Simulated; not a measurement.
## Al32P: nudged elastic band (part 3 of 3)

Continued. System: Al32P (defect cell, 33 atoms in the cell). Method: DFT PBE-D3(BJ), scalar-relativistic, plane waves, PAW, PAW set soft_1, no spin polarisation; cutoff 420 eV, 3×3×3 k-mesh, Gaussian smearing of 0.15 eV. It belongs to a series of runs on one base structure; here: band between the two ends.

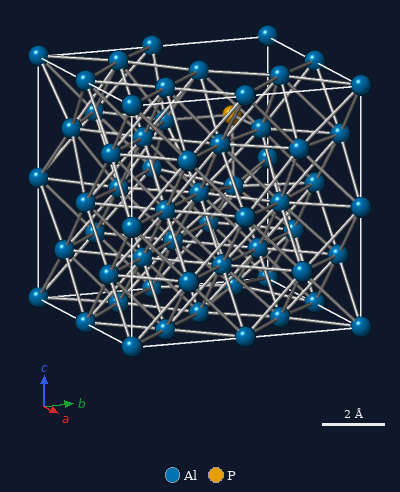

Fig. 1: The starting structure (ball-and-stick view of the cell of the calculation, seen slightly off an axis). An atom can appear more than once, as a periodic image.

### Output, continued
```
--- NEB band (5 images, 19 band iterations, 490 SCF iterations) ---
  forward barrier  = 0.510573 eV
  backward barrier = 0.510683 eV
  lagrangian_above_aufbau_ev (what the smearing adds, to first order; not taken off the barriers): saddle image -0.050034 eV, end points -0.064013 and -0.063928 eV
  climbing image's point = a first-order saddle point (lowest curvatures found: -0.88 and 0.32 eV/Å²)
  energies are F+E_penalty+E_count in eV, relative to image 0
  image     s (Å)  Δ vs image 0  max|band force component| (eV/Å)
      0    0.0000      0.000000                                 —
      1    1.1943      0.123561                          8.906e-3
  *   2    2.3885      0.510573                          6.629e-3
      3    3.6179      0.112117                          3.630e-3
      4    4.8473     -0.000110                                 —
  saddle-point geometry (image 2):
  cell:  # Å, volume = 531.4410 Å³
    - [8.1, 0.0, 0.0]
    - [0.0, 8.1, 0.0]
    - [0.0, 0.0, 8.1]
  atoms:
    - { symbol: Al, position: [0.49941617883819306, 0.03334969621539077, 0.007447570321096756] }
    - { symbol: Al, position: [0.7561750940909316, 0.24991836209138993, -0.0017233388471788044] }
    - { symbol: Al, position: [0.7504207821485177, 0.007363743707449974, 0.25091412742975244] }
    - { symbol: Al, position: [-0.00031660037950250353, 0.007359857184749777, -0.001129600578220041] }
    - { symbol: Al, position: [0.24175811711479384, 0.2499704091017919, -0.012665095140253109] }
    - { symbol: Al, position: [0.49941384575567893, 0.4661946895212322, 0.007639109020549479] }
    - { symbol: Al, position: [0.7935390806496808, 0.7500807270731459, -0.008475715420392396] }
    - { symbol: Al, position: [0.25070700896844317, 0.03333916526502817, 0.24234379165485045] }
    - { symbol: Al, position: [0.5083525901969976, 0.2499618980334771, 0.2624900104323595] }
    - { symbol: Al, position: [0.7505220729713825, 0.4925647149764893, 0.2509613569700727] }
    - { symbol: Al, position: [0.5032030108457214, 0.004858952932623966, 0.49241949493912307] }
    - { symbol: Al, position: [0.7567444485827269, 0.2501378559112085, 0.5026768033146656] }
    - { symbol: Al, position: [0.7481335419136269, 4.93441057110452e-5, 0.7512521504500085] }
    - { symbol: Al, position: [-0.0004247566350808351, 0.49258140261245303, -0.0011786213805904699] }
    - { symbol: Al, position: [0.22125933498419526, 0.7499326615807349, 0.029120892286067217] }
    - { symbol: Al, position: [-0.0060585538805732085, 0.24992260639783892, 0.25150007974809513] }
    - { symbol: Al, position: [0.2507071616394002, 0.466216617744617, 0.24215951057490762] }
    - { symbol: Al, position: [0.5288536549732004, 0.7499256989398319, 0.2206290758730227] }
    - { symbol: Al, position: [0.0019637848671778917, 7.522202957361961e-5, 0.49852038337798515] }
    - { symbol: Al, position: [0.24658713869957122, 0.25009696322453023, 0.5090463470957542] }
    - { symbol: Al, position: [0.502779411849079, 0.49577429512022275, 0.49251182865179943] }
    - { symbol: Al, position: [0.7349736821953246, 0.7499719407809231, 0.512983410005831] }
    - { symbol: Al, position: [0.24689128887590223, 0.004905116173723641, 0.7573962212874479] }
    - { symbol: Al, position: [0.503526705411198, 0.25009378452213926, 0.7407483559492444] }
    - { symbol: Al, position: [0.7480019961223937, 0.500029434786955, 0.7511440724955891] }
    - { symbol: Al, position: [-0.04344019765390903, 0.7500631889698406, 0.25819483623503814] }
    - { symbol: Al, position: [0.0020936757605096294, 0.5000029994123983, 0.49864080837665076] }
    - { symbol: Al, position: [0.23570125786679655, 0.7494365682510616, 0.38368451400671033] }
    - { symbol: Al, position: [-0.006643310135743188, 0.25014001161102206, 0.7471228276851964] }
    - { symbol: Al, position: [0.2473145297163487, 0.4957379011035876, 0.7573076655274292] }
    - { symbol: Al, position: [0.5143434506631301, 0.7494237597064587, 0.8661607702403994] }
    - { symbol: Al, position: [0.015224856549537754, 0.7499773191992838, 0.7367609427783174] }
    - { symbol: P, position: [0.37506580143435114, 0.7514562367131179, 0.6249201446386722] }
```

### The last band as extended XYZ (Å, eV, eV/Å)
```
33
Lattice="8.1000 0.0000 0.0000 0.0000 8.1000 0.0000 0.0000 0.0000 8.1000" Properties=species:S:1:pos:R:3:forces:R:3 image=0 energy=-17966.12042
Al    4.0712    0.0212    0.0210    0.0000   0.0000  -0.0003
Al    6.0765    2.0265    0.0299    0.0004   0.0004   0.0015
Al    6.0764    0.0299    2.0261    0.0006   0.0015   0.0003
Al   -0.0198    0.0219    0.0215    0.0009  -0.0005  -0.0003
Al    2.0245    2.0209    0.1026    0.0003  -0.0007   0.0018
Al    4.0718    4.0303    0.0215   -0.0005   0.0009  -0.0003
Al    6.0711    6.0745    0.1025   -0.0007   0.0003   0.0018
Al    2.0244    0.1032    2.0223    0.0004   0.0016  -0.0003
Al    4.0799    2.0265    2.0261    0.0015   0.0006   0.0003
Al    6.0766    4.0215    2.0262   -0.0003  -0.0013  -0.0002
Al    4.0715    0.0216    4.0302   -0.0002  -0.0002   0.0008
Al    6.0766    2.0267    4.0213   -0.0001  -0.0001  -0.0014
Al    6.0709    0.1035    6.0748   -0.0007   0.0017   0.0002
Al   -0.0197    4.0303    0.0220    0.0002   0.0002  -0.0009
Al    2.0334    6.0838    0.3593    0.0010   0.0010  -0.0023
Al   -0.0285    2.0267    2.0262   -0.0013  -0.0003  -0.0002
Al    2.0249    3.9533    2.0227   -0.0001  -0.0016  -0.0003
Al    4.1531    6.0744    2.0223    0.0016   0.0004  -0.0003
Al   -0.0198    0.0223    4.0301    0.0004  -0.0010   0.0003
Al    2.0247    2.0209    3.9519    0.0000  -0.0002  -0.0019
Al    4.0722    4.0303    4.0301   -0.0010   0.0004   0.0003
Al    6.0711    6.0747    3.9520   -0.0002   0.0000  -0.0018
Al    2.0333    0.3509    6.0808    0.0012  -0.0021   0.0008
Al    4.1534    2.0207    6.0748    0.0017  -0.0007   0.0002
Al    6.0712    3.9530    6.0750   -0.0003  -0.0017  -0.0001
Al   -0.0969    6.0748    2.0227   -0.0016  -0.0001  -0.0003
Al   -0.0198    4.0303    4.0300    0.0002   0.0001   0.0004
Al    2.0340    6.0844    3.6605    0.0004   0.0004   0.0021
Al   -0.0971    2.0211    6.0750   -0.0018  -0.0003  -0.0001
Al    2.0341    3.6512    6.0811    0.0001   0.0020   0.0002
Al    4.4019    6.0837    6.0808   -0.0021   0.0012   0.0007
Al   -0.3977    6.0845    6.0811    0.0020   0.0002   0.0002
P     1.9875    6.0358    6.0502   -0.0020  -0.0021  -0.0013
33
Lattice="8.1000 0.0000 0.0000 0.0000 8.1000 0.0000 0.0000 0.0000 8.1000" Properties=species:S:1:pos:R:3:forces:R:3 image=1 energy=-17965.99686
Al    4.0611    0.0699    0.0430    0.0092  -0.0543  -0.0080
Al    6.0755    2.0244    0.0162   -0.0097   0.0001   0.0059
Al    6.0718    0.0579    2.0529    0.0027   0.0001   0.0013
Al   -0.0030    0.0109    0.0287    0.0043  -0.0132   0.0079
Al    2.0179    2.0244    0.0180    0.0215   0.0001   0.0300
Al    4.0611    3.9789    0.0430    0.0096   0.0544  -0.0077
Al    6.2304    6.0744    0.0512   -0.0487   0.0002   0.0298
Al    2.0233    0.2500    1.9830    0.0022  -0.0056   0.0008
Al    4.1043    2.0245    2.0779    0.0009   0.0000  -0.0178
Al    6.0718    3.9910    2.0530    0.0030  -0.0006   0.0011
Al    4.0445   -0.0080    4.0377   -0.0053  -0.0119   0.0083
Al    6.0801    2.0246    4.0781   -0.0090  -0.0002  -0.0039
Al    6.0866    0.0480    6.0843    0.0118   0.0147  -0.0048
Al   -0.0032    4.0380    0.0286    0.0041   0.0129   0.0084
Al    1.9935    6.0742    0.1941    0.0598   0.0010  -0.0149
Al   -0.0635    2.0244    2.0477    0.0006   0.0000  -0.0017
Al    2.0233    3.7987    1.9826    0.0020   0.0066   0.0015
Al    4.3038    6.0744    1.9176    0.0093   0.0007   0.0309
Al   -0.0137    0.0067    4.0464   -0.0031   0.0020  -0.0026
Al    2.0132    2.0248    4.0888    0.0090  -0.0007  -0.0145
Al    4.0441    4.0574    4.0375   -0.0042   0.0111   0.0087
Al    6.0348    6.0744    4.1185    0.0277   0.0005  -0.0159
Al    1.9787    0.2006    6.1913   -0.0052   0.0473   0.0099
Al    4.0907    2.0248    6.0543    0.0078  -0.0007   0.0104
Al    6.0867    4.0010    6.0842    0.0113  -0.0142  -0.0046
Al   -0.2520    6.0744    2.0602    0.0325   0.0004  -0.0129
Al   -0.0135    4.0424    4.0464   -0.0035  -0.0020  -0.0028
Al    2.0287    6.0743    3.1246    0.0370   0.0000   0.0093
Al   -0.0698    2.0247    6.0854    0.0003  -0.0007   0.0050
Al    1.9786    3.8490    6.1917   -0.0053  -0.0498   0.0101
Al    4.3768    6.0745    6.3976    0.0700   0.0001  -0.1733
Al   -0.0603    6.0745    6.1243   -0.0475   0.0003   0.0379
P     2.3172    6.0746    5.3559   -0.1952   0.0015   0.0684
33
Lattice="8.1000 0.0000 0.0000 0.0000 8.1000 0.0000 0.0000 0.0000 8.1000" Properties=species:S:1:pos:R:3:forces:R:3 image=2 energy=-17965.60985
Al    4.0453    0.2701    0.0603   -0.0006  -0.0007  -0.0009
Al    6.1250    2.0243   -0.0140   -0.0006   0.0000  -0.0003
Al    6.0784    0.0596    2.0324   -0.0002  -0.0009  -0.0001
Al   -0.0026    0.0596   -0.0092    0.0003  -0.0006   0.0004
Al    1.9582    2.0248   -0.1026    0.0017  -0.0003   0.0007
Al    4.0453    3.7762    0.0619   -0.0002   0.0001  -0.0007
Al    6.4277    6.0757   -0.0687   -0.0010  -0.0001  -0.0010
Al    2.0307    0.2700    1.9630    0.0003  -0.0013   0.0013
Al    4.1177    2.0247    2.1262   -0.0021  -0.0001  -0.0006
Al    6.0792    3.9898    2.0328   -0.0001   0.0011   0.0001
Al    4.0759    0.0394    3.9886   -0.0020  -0.0026   0.0028
Al    6.1296    2.0261    4.0717   -0.0001   0.0001   0.0007
Al    6.0599    0.0004    6.0851   -0.0016  -0.0018  -0.0011
Al   -0.0034    3.9899   -0.0095    0.0001   0.0009   0.0003
Al    1.7922    6.0745    0.2359    0.0004   0.0002   0.0016
Al   -0.0491    2.0244    2.0372    0.0007  -0.0001   0.0005
Al    2.0307    3.7764    1.9615    0.0001   0.0007   0.0011
Al    4.2837    6.0744    1.7871   -0.0019   0.0002   0.0011
Al    0.0159    0.0006    4.0380    0.0021  -0.0024   0.0010
Al    1.9974    2.0258    4.1233    0.0015  -0.0006   0.0002
Al    4.0725    4.0158    3.9893   -0.0021   0.0028   0.0027
Al    5.9533    6.0748    4.1552   -0.0017   0.0007   0.0016
Al    1.9998    0.0397    6.1349    0.0028  -0.0032  -0.0038
Al    4.0786    2.0258    6.0001   -0.0014  -0.0006  -0.0005
Al    6.0588    4.0502    6.0843   -0.0006   0.0010  -0.0005
Al   -0.3519    6.0755    2.0914    0.0013   0.0002   0.0008
Al    0.0170    4.0500    4.0390    0.0010   0.0015   0.0004
Al    1.9092    6.0704    3.1078    0.0048   0.0028   0.0066
Al   -0.0538    2.0261    6.0517   -0.0002   0.0001  -0.0009
Al    2.0032    4.0155    6.1342    0.0028   0.0033  -0.0037
Al    4.1662    6.0703    7.0159   -0.0021   0.0030  -0.0055
Al    0.1233    6.0748    5.9678    0.0001   0.0007  -0.0016
P     3.0380    6.0868    5.0619   -0.0014  -0.0040  -0.0025
33
Lattice="8.1000 0.0000 0.0000 0.0000 8.1000 0.0000 0.0000 0.0000 8.1000" Properties=species:S:1:pos:R:3:forces:R:3 image=3 energy=-17966.00831
Al    4.0517    0.2454    0.0405   -0.0024  -0.0074  -0.0006
Al    6.1375    2.0257   -0.0241   -0.0017   0.0001   0.0019
Al    6.0794    0.0116    1.9938   -0.0039  -0.0117  -0.0069
Al    0.0041    0.0578   -0.0291   -0.0026  -0.0001  -0.0008
Al    1.9727    2.0257   -0.0508   -0.0003   0.0000   0.0165
Al    4.0517    3.8060    0.0401   -0.0023   0.0088  -0.0008
Al    6.3205    6.0759   -0.0312   -0.0314   0.0001   0.0135
Al    2.0138    0.0651    1.9825   -0.0085  -0.0509   0.0080
Al    4.0556    2.0264    2.0003   -0.0190  -0.0005  -0.0289
Al    6.0792    4.0402    1.9939   -0.0040   0.0118  -0.0069
Al    4.0990    0.2097    3.9322   -0.0004   0.0447  -0.0086
Al    6.1466    2.0263    4.0384   -0.0002  -0.0005  -0.0041
Al    6.0893    0.0083    6.0777    0.0026   0.0022   0.0028
Al    0.0039    3.9936   -0.0291   -0.0024   0.0004  -0.0007
Al    1.7784    6.0756    0.1002   -0.0058   0.0004  -0.0305
Al    0.0012    2.0256    2.0063    0.0085   0.0001  -0.0040
Al    2.0138    3.9862    1.9823   -0.0083   0.0518   0.0084
Al    4.0792    6.0756    1.8299   -0.0550   0.0002   0.0146
Al   -0.0124    0.0531    4.0404   -0.0121   0.0132   0.0045
Al    1.9844    2.0259    4.0678   -0.0069   0.0000  -0.0100
Al    4.0983    3.8442    3.9327    0.0000  -0.0444  -0.0085
Al    6.1468    6.0758    3.9950    0.0456  -0.0002  -0.0360
Al    2.0303   -0.0056    6.0855    0.0038  -0.0109  -0.0081
Al    4.0612    2.0259    6.0386   -0.0082   0.0002   0.0137
Al    6.0891    4.0436    6.0776    0.0026  -0.0022   0.0026
Al   -0.1455    6.0759    1.9678    0.0475   0.0000  -0.0276
Al   -0.0125    3.9985    4.0403   -0.0121  -0.0129   0.0046
Al    1.6877    6.0752    3.7462   -0.0572   0.0000   0.1636
Al   -0.0035    2.0260    6.0478    0.0089  -0.0005   0.0033
Al    2.0302    4.0573    6.0856    0.0035   0.0101  -0.0084
Al    4.0485    6.0757    6.9830   -0.0361  -0.0006  -0.0080
Al    0.0354    6.0758    6.0124   -0.0258   0.0001   0.0153
P     3.7685    6.0779    4.7496    0.1836  -0.0011  -0.0740
33
Lattice="8.1000 0.0000 0.0000 0.0000 8.1000 0.0000 0.0000 0.0000 8.1000" Properties=species:S:1:pos:R:3:forces:R:3 image=4 energy=-17966.12053
Al    4.0508    0.0955   -0.0038   -0.0001   0.0048   0.0006
Al    6.1024    2.0235    0.0009    0.0038  -0.0004   0.0003
Al    6.0950    0.0204    2.0042   -0.0011  -0.0012   0.0013
Al   -0.0021    0.0280    0.0010   -0.0005   0.0038   0.0002
Al    1.9949    2.0228    0.0014   -0.0027  -0.0003   0.0001
Al    4.0503    3.9467   -0.0034    0.0003  -0.0037   0.0002
Al    6.1692    6.0758   -0.0039    0.0049  -0.0001   0.0006
Al    2.0029    0.0194    2.0050    0.0010  -0.0006   0.0007
Al    4.0507    2.0308    1.9276    0.0000  -0.0008  -0.0050
Al    6.0941    4.0282    2.0048   -0.0006   0.0010   0.0007
Al    4.0365    0.4040    4.0566   -0.0032  -0.0039   0.0018
Al    6.1696    2.0309    4.0495    0.0051  -0.0009   0.0001
Al    6.0944    0.0199    6.0965   -0.0007  -0.0008  -0.0011
Al   -0.0029    4.0201    0.0014   -0.0004  -0.0029   0.0001
Al    1.9206    6.0752   -0.0033   -0.0034   0.0002   0.0002
Al   -0.0023    2.0233    1.9965   -0.0005  -0.0004  -0.0037
Al    2.0027    4.0282    2.0057    0.0009   0.0009   0.0006
Al    4.0361    6.0643    1.6322   -0.0024  -0.0019   0.0045
Al    0.0075    0.0965    4.0495   -0.0011   0.0052   0.0000
Al    1.9202    2.0301    4.0498   -0.0037  -0.0002  -0.0002
Al    4.0349    3.7056    4.0575    0.0010   0.0043  -0.0006
Al    6.4883    6.0649    4.0565   -0.0034  -0.0031   0.0021
Al    2.0028    0.0189    6.0963    0.0009  -0.0006  -0.0008
Al    4.0503    2.0302    6.1773    0.0002  -0.0004   0.0042
Al    6.0935    4.0282    6.0964   -0.0005   0.0009  -0.0008
Al    0.0073    6.0756    1.9270   -0.0010   0.0000  -0.0051
Al    0.0065    3.9458    4.0498   -0.0003  -0.0040  -0.0002
Al    1.6883    6.0632    4.0576    0.0041   0.0012  -0.0008
Al   -0.0027    2.0229    6.1047   -0.0004  -0.0003   0.0031
Al    2.0025    4.0281    6.0963    0.0011   0.0011  -0.0010
Al    4.0351    6.0634    6.4293    0.0004   0.0004  -0.0047
Al    0.0066    6.0753    6.1778   -0.0004   0.0002   0.0043
P     4.1125    6.1235    4.0187    0.0027   0.0024  -0.0018
```

### Key numbers

```csv
quantity,value
outcome,converged
"highest image above the start",0.511 eV
"highest image above the end",0.511 eV
electrons treated,101
hardware,"4 threads of Arm Neoverse V1, 24 GiB of memory available, shared host"
wall time,27 min (CPU time 87 min)
peak memory,2.9 GiB
```
